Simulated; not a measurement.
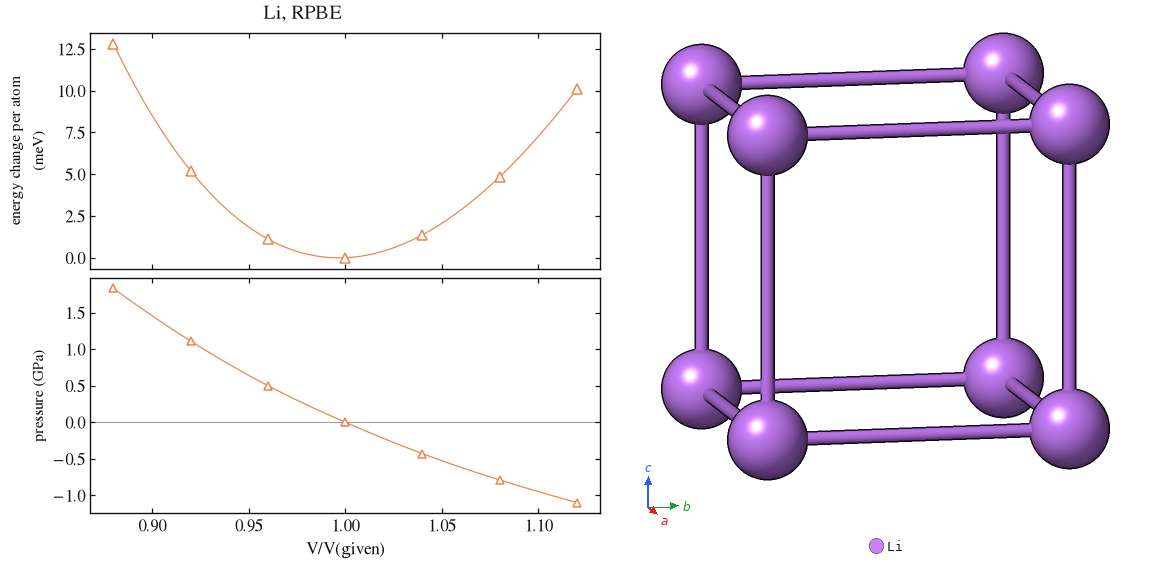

The picture above shows the energy change per atom and pressure against V/V(given) for Li, space group Pm-3m (No. 221). The conventional cell is drawn beside the plot.

Starting cell:
```
CELL_PARAMETERS angstrom
2.77302 0.00000 0.00000
0.00000 2.77302 0.00000
0.00000 0.00000 2.77302
ATOMIC_POSITIONS crystal
Li 0.00000 0.00000 0.00000
```

Computed with an electronic-structure code: plane-wave DFT, scalar-relativistic PAW made under PBE with cores redone for the functional, no dispersion; the given relaxed cell is scaled uniformly, energy at zero smearing counts from the unscaled cell, pressure at the given Fermi-Dirac smearing is positive in compression. Level: RPBE, no spin polarisation.

wave cutoff 420 eV; smearing width 0.1 eV; k mesh 13×13×13.

V(given) is 21.32 Å³/atom.

### Give the fitted equation-of-state parameters.

A third-order Birch–Murnaghan fit gives V0 = 21.26 Å³/atom, B0 = 11.8 GPa and B′ = 3.3.

### How does the pressure vary with V/V(given)?

It falls from 1.83 GPa at V/V(given) 0.88 to −1.10 GPa at 1.12, and changes sign near 1.00.

Timing: 7 timed runs behind this (RPBE equation of state) took 0.3 to 0.48 s of wall time each (median 0.34 s), on 2 threads of Intel Xeon 6975P-C (Granite Rapids). The hosts were shared with other jobs. The program was a development build.
